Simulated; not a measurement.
## TiO: one change and its effect

System: TiO (P4/mmm, 2 atoms in the cell).
Method of run A: Kohn-Sham DFT of a periodic cell, HSE06 form with a typed share of exact exchange, built-in PAW, no spin polarisation.

The structure was built on a prototype by a generator; it need not be a known phase. Text and figures count atoms from 1; the logs count them from 0 in places.

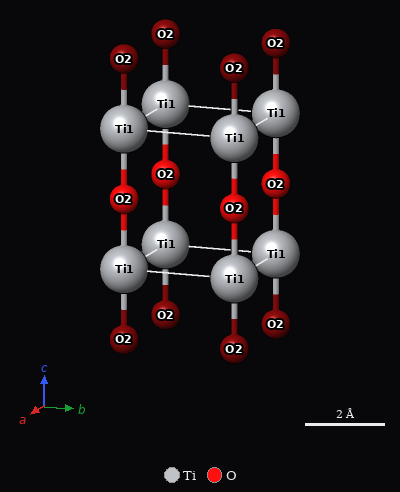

The structure as given in the input (ball-and-stick view of the cell of the calculation, seen slightly off an axis; neighbours outside the cell are drawn fainter; atoms are numbered from 1 in the order of the input). An atom can appear more than once, as a periodic image.

Input file, run A:
```yaml
crystal:
  lattice:
    - [3.00939, 0.0, 0.0]
    - [0.0, 3.00939, 0.0]
    - [0.0, 0.0, 3.68042]
  atoms:
    - { symbol: Ti, position: [0.0, 0.0, 0.0] }
    - { symbol: O, position: [0.0, 0.0, 0.5] }
hamiltonian:
  xc: { exchange: pbe, correlation: pbe, exx: { coeff: 0.15, omega: 0.2 } }
  pseudopotentials: { kind: paw }
kpoints:
  mp_grid: { grid: [5, 5, 4] }
scf:
  occupations: { method: fermi_dirac, width: 0.05 }
output:
  forces: true
  stress: true
  eigenvalues: true
```

Launched with:
```bash
dft run input.yaml --threads 2 --pin off --max-ram 5632MiB --backend cpu --events-out ev --progress --plain --runs-dir out
```

Hardware: 2 threads of Arm Neoverse V1, 24 GiB of memory available, shared host.

Output, shortened to warnings, some set-up lines, iterations and results (run A):
```
Warning: output.stress: scf.convergence.dr2_threshold = 1e-7 eV (the SCF's general default) is looser than the 2e-10 eV advised for a printed stress (1e-10 eV for each atom of the cell: 2). What an SCF threshold leaves in a stress goes as its square root, and in the free energy as the threshold itself, and one threshold admits the most on a small cell: of the crystals measured, under no hybrid …
Warning: output.stress: scf.exx.energy_threshold = 1e-6 eV is looser than the 2e-8 eV advised for a stress under a hybrid functional (1e-8 eV for each atom of the cell: 2). Every SCF of the exchange loop can meet its threshold on dr2 while the loop round them stops early: no threshold on dr2 bounds what that leaves in the stress. Set scf.exx.energy_threshold to 2e-8 eV or tighter. The threshold …
Basis set: ecut = 420 eV, 629 PW (Γ), exchange–correlation on 48×48×50 points (8 copies of the dense FFT grid, shifted against one another)
Symmetry: 16 space group operations
k-points: 18 of 100
Initial density: superposition of atomic densities (neutral atoms: chi_scale 0, normalization atom), corrected by the library's trained network
[...]
SCF iter   1: F=—  HF=-3067.572759 eV  |F-HF|=—  |Δ(HF+E_count)|=         —  Δρ=1.03e-2  dr2=4.47e-2  ethr=1.77e-3  ⟨swp⟩=5.0  Hψ=915  notcnv=0
SCF iter   2: F=—  HF=-3067.564517 eV  |F-HF|=—  |Δ(HF+E_count)|=   8.24e-3  Δρ=5.91e-3  dr2=9.29e-3  ethr=2.48e-4  ⟨swp⟩=2.9  Hψ=492  notcnv=0  defer=1
SCF iter   3: F=—  HF=-3067.561678 eV  |F-HF|=—  |Δ(HF+E_count)|=   2.84e-3  Δρ=1.61e-3  dr2=1.14e-3  ethr=5.16e-5  ⟨swp⟩=3.2  Hψ=556  notcnv=0
SCF iter   4: F=—  HF=-3067.561580 eV  |F-HF|=—  |Δ(HF+E_count)|=   9.77e-5  Δρ=5.09e-4  dr2=6.93e-5  ethr=3.38e-7  ⟨swp⟩=3.3  Hψ=908  notcnv=0
SCF iter   5: F=—  HF=-3067.561583 eV  |F-HF|=—  |Δ(HF+E_count)|=   2.53e-6  Δρ=1.43e-4  dr2=4.31e-6  ethr=3.38e-7  ⟨swp⟩=3.0  Hψ=479  notcnv=0
[... 15 lines ...]
SCF iter   3: F=—  HF=-3066.880371 eV  |F-HF|=—  |Δ(HF+E_count)|=   3.71e-7  Δρ=4.39e-5  dr2=5.49e-7  ethr=2.51e-9  ⟨swp⟩=3.5  Hψ=497  notcnv=0
SCF iter   4: F=—  HF=-3066.880371 eV  |F-HF|=—  |Δ(HF+E_count)|=   4.26e-8  Δρ=2.95e-5  dr2=3.32e-7  ethr=2.51e-9  ⟨swp⟩=3.9  Hψ=515  notcnv=0
SCF iter   5: F=—  HF=-3066.880371 eV  |F-HF|=—  |Δ(HF+E_count)|=   7.36e-8  Δρ=1.10e-5  dr2=5.06e-8  ethr=1.81e-9  ⟨swp⟩=2.0  Hψ=406  notcnv=0
SCF iter   6: F=-3066.880371 eV  HF=-3066.880371 eV  |F-HF|=5.46e-10  |Δ(HF+E_count)|=   7.33e-9  Δρ=1.34e-6  dr2=7.08e-10  ethr=2.75e-10  ⟨swp⟩=3.3  Hψ=486  notcnv=0
SCF 3 converged in 6 iterations: F = -3066.880371 eV  dr2 = 7.08e-10
  Residual-converged pass: ⟨swp⟩=3.1  Hψ=518  notcnv=0  max |occ|·‖R‖ = 2.4e-6 eV (tolerance 2.4e-6 eV)  dr2=8.02e-10  dr2_onsite=2.96e-11  max |Δocc| = 2.9e-10
hybrid outer 2: dexx = +3.227e-6 eV, tail = 7.70e-9 eV, Δε = 3.18e-3 eV (about 1.12e-4 eV left of the loop's levels)
hybrid SCF converged: 2 outer / 14 inner (+8 warm-up), last move |dexx| = 3.23e-6 eV, tail = 7.70e-9 eV
Stability not checked: this state was not tested for a lower state beside it, because the functional holds exact exchange (a hybrid, or Hartree-Fock), whose exchange loop this test does not read (fock_operator; see scf.lower_state_search)
Free energy (F): -3066.880371 eV
Frozen-core exchange: fock
Harris-Foulkes:  -3066.880371 eV  (|F-HF|=5.46e-10)
Internal energy: -3066.858455 eV  (E = F + TS)
E sigma→0 (E₀):  -3066.869413 eV
Entropy (-TS):   -0.021916 eV (-10.958 meV/atom)
Fermi energy:    7.163916 eV
--- Per-component energies (eV) ---
  E_band       = -270.903309
  E_kinetic    = 445.102299
  E_local      = -1497.650672  (includes V_loc(G=0)·N_el)
  E_nonlocal   = 52.627736
  E_hartree    = 584.913439
  E_xc         = -149.846814
  E_vxc        = -188.023608  (∫ρ·V_xc dr)
  E_exx        = -35.004652  (= α·E_x^exact, valence–valence)
  E_paw        = -1188.596680  (= ΣΔE_a)
  E_vpaw       = -182.779153  (= ΣTr[D̂ρ^β])
  E_aug_tail   = 0.002468  (compensation charges beyond the density's cutoff)
  E_ewald      = -1278.285588
  E_core_change = -0.119992  (= ΣΔE_core)
  E_smearing   = -0.021916  (= −TS)
  E_closure    = -0.000000  (closes the sum)
  Σ components = -3066.880371   (vs F -3066.880371, Δ=0.00e0)
--- Forces (eV/Å), atoms counted from 1 ---
  atom   1  Ti    -0.00000000     0.00000000     0.00000000
  atom   2  O      0.00000000    -0.00000000     0.00000000
  max |Σ_I F_I| component: 1.57e-29 eV/Å
--- Stress (GPa, compression-positive) ---
       -0.078831       0.000000      -0.000000
        0.000000      -0.078831      -0.000000
       -0.000000      -0.000000      -5.928234
  P = ⅓ Tr σ = -2.0286 GPa (-20.286 kbar)
```

The input of run B differs as follows (lines with − go, lines with + come):
```diff
-  xc: { exchange: pbe, correlation: pbe, exx: { coeff: 0.15, omega: 0.2 } }
+  xc: { exchange: pbe, correlation: pbe, exx: { coeff: 0.1, omega: 0.2 } }
```

What does this change do to the results?

The total energies belong to different methods, so their difference says nothing on which is more stable or more accurate. The pressure goes from −2.03 to −1.24 GPa. The SCF takes 19 iterations against 22.

Output, shortened to warnings, some set-up lines, iterations and results (run B):
```
Warning: output.stress: scf.convergence.dr2_threshold = 1e-7 eV (the SCF's general default) is looser than the 2e-10 eV advised for a printed stress (1e-10 eV for each atom of the cell: 2). What an SCF threshold leaves in a stress goes as its square root, and in the free energy as the threshold itself, and one threshold admits the most on a small cell: of the crystals measured, under no hybrid …
Warning: output.stress: scf.exx.energy_threshold = 1e-6 eV is looser than the 2e-8 eV advised for a stress under a hybrid functional (1e-8 eV for each atom of the cell: 2). Every SCF of the exchange loop can meet its threshold on dr2 while the loop round them stops early: no threshold on dr2 bounds what that leaves in the stress. Set scf.exx.energy_threshold to 2e-8 eV or tighter. The threshold …
Basis set: ecut = 420 eV, 629 PW (Γ), exchange–correlation on 48×48×50 points (8 copies of the dense FFT grid, shifted against one another)
Symmetry: 16 space group operations
k-points: 18 of 100
Initial density: superposition of atomic densities (neutral atoms: chi_scale 0, normalization atom), corrected by the library's trained network
[...]
SCF iter   1: F=—  HF=-3067.572077 eV  |F-HF|=—  |Δ(HF+E_count)|=         —  Δρ=1.03e-2  dr2=4.45e-2  ethr=1.77e-3  ⟨swp⟩=5.0  Hψ=915  notcnv=0
SCF iter   2: F=—  HF=-3067.563876 eV  |F-HF|=—  |Δ(HF+E_count)|=   8.20e-3  Δρ=5.90e-3  dr2=9.29e-3  ethr=2.47e-4  ⟨swp⟩=2.9  Hψ=492  notcnv=0  defer=1
SCF iter   3: F=—  HF=-3067.561030 eV  |F-HF|=—  |Δ(HF+E_count)|=   2.85e-3  Δρ=1.61e-3  dr2=1.14e-3  ethr=5.16e-5  ⟨swp⟩=3.2  Hψ=555  notcnv=0
SCF iter   4: F=—  HF=-3067.560933 eV  |F-HF|=—  |Δ(HF+E_count)|=   9.73e-5  Δρ=5.08e-4  dr2=6.93e-5  ethr=3.41e-7  ⟨swp⟩=3.3  Hψ=909  notcnv=0
SCF iter   5: F=—  HF=-3067.560935 eV  |F-HF|=—  |Δ(HF+E_count)|=   2.38e-6  Δρ=1.35e-4  dr2=3.89e-6  ethr=3.41e-7  ⟨swp⟩=3.0  Hψ=479  notcnv=0
[... 12 lines ...]
SCF iter   1: F=—  HF=-3067.096244 eV  |F-HF|=—  |Δ(HF+E_count)|=         —  Δρ=3.48e-5  dr2=2.46e-7  ethr=9.16e-8  ⟨swp⟩=3.9  Hψ=557  notcnv=0
SCF iter   2: F=—  HF=-3067.096244 eV  |F-HF|=—  |Δ(HF+E_count)|=   8.77e-9  Δρ=1.10e-5  dr2=6.98e-8  ethr=1.10e-9  ⟨swp⟩=3.7  Hψ=517  notcnv=0
SCF iter   3: F=—  HF=-3067.096244 eV  |F-HF|=—  |Δ(HF+E_count)|=   1.43e-7  Δρ=1.35e-5  dr2=3.57e-8  ethr=1.27e-10  ⟨swp⟩=3.6  Hψ=525  notcnv=0
SCF iter   4: F=-3067.096244 eV  HF=-3067.096244 eV  |F-HF|=6.35e-10  |Δ(HF+E_count)|=   2.37e-8  Δρ=6.46e-6  dr2=7.20e-9  ethr=1.27e-10  ⟨swp⟩=3.1  Hψ=425  notcnv=0
SCF 3 converged in 4 iterations: F = -3067.096244 eV  dr2 = 7.20e-9
  Residual-converged pass: ⟨swp⟩=3.2  Hψ=503  notcnv=0  max |occ|·‖R‖ = 2.3e-6 eV (tolerance 2.4e-6 eV)  dr2=7.11e-9  dr2_onsite=1.60e-9  max |Δocc| = 2.1e-10
hybrid outer 2: dexx = +2.669e-7 eV, tail = 1.79e-8 eV, Δε = 1.25e-3 eV (about 1.25e-4 eV left of the loop's levels)
hybrid SCF converged: 2 outer / 11 inner (+8 warm-up), last move |dexx| = 2.67e-7 eV, tail = 1.79e-8 eV
Stability not checked: this state was not tested for a lower state beside it, because the functional holds exact exchange (a hybrid, or Hartree-Fock), whose exchange loop this test does not read (fock_operator; see scf.lower_state_search)
Free energy (F): -3067.096244 eV
Frozen-core exchange: fock
Harris-Foulkes:  -3067.096244 eV  (|F-HF|=6.35e-10)
Internal energy: -3067.073890 eV  (E = F + TS)
E sigma→0 (E₀):  -3067.085067 eV
Entropy (-TS):   -0.022354 eV (-11.177 meV/atom)
Fermi energy:    7.177371 eV
--- Per-component energies (eV) ---
  E_band       = -262.262945
  E_kinetic    = 445.061539
  E_local      = -1499.632620  (includes V_loc(G=0)·N_el)
  E_nonlocal   = 53.431954
  E_hartree    = 586.245435
  E_xc         = -156.488467
  E_vxc        = -196.696423  (∫ρ·V_xc dr)
  E_exx        = -23.332159  (= α·E_x^exact, valence–valence)
  E_paw        = -1193.996188  (= ΣΔE_a)
  E_vpaw       = -190.255247  (= ΣTr[D̂ρ^β])
  E_aug_tail   = 0.002473  (compensation charges beyond the density's cutoff)
  E_ewald      = -1278.285588
  E_core_change = -0.080267  (= ΣΔE_core)
  E_smearing   = -0.022354  (= −TS)
  E_closure    = -0.000001  (closes the sum)
  Σ components = -3067.096244   (vs F -3067.096244, Δ=4.55e-13)
--- Forces (eV/Å), atoms counted from 1 ---
  atom   1  Ti    -0.00000000    -0.00000000    -0.00000000
  atom   2  O      0.00000000    -0.00000000     0.00000000
  max |Σ_I F_I| component: 1.60e-29 eV/Å
--- Stress (GPa, compression-positive) ---
        0.039533       0.000000      -0.000000
        0.000000       0.039533      -0.000000
       -0.000000      -0.000000      -3.800776
  P = ⅓ Tr σ = -1.2406 GPa (-12.406 kbar)
```

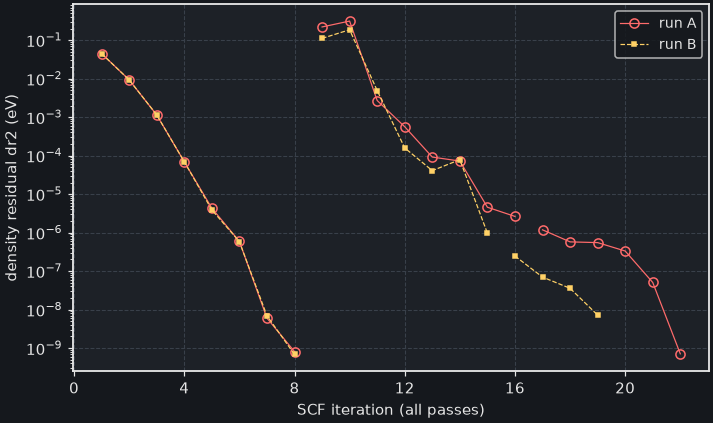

Convergence of the two runs: density residual dr2 against the SCF iteration. A break in a curve parts two SCF passes. Run A takes 22 iterations in all, and run B takes 19.

The two runs side by side:

| quantity | run A | run B |
| --- | --- | --- |
| outcome | converged | converged |
| free energy per atom (eV) | −1533.4402 | −1533.5481 |
| energy per atom, smearing taken to zero (eV) | −1533.4347 | −1533.5425 |
| gap on the mesh (eV) | 0.00 | 0.00 |
| pressure (GPa) | −2.03 | −1.24 |
| largest force (eV/Å) | 0.000 | 0.000 |
| SCF iterations | 22 | 19 |
| irreducible k-points | 18 | 18 |
| plane waves at Γ | 629 | 629 |
| wall time (shared host) | 12 s | 12 s |

For both runs: Warnings: the exchange loop's threshold is looser than advised for the stress; the SCF threshold is looser than advised for the printed stress.
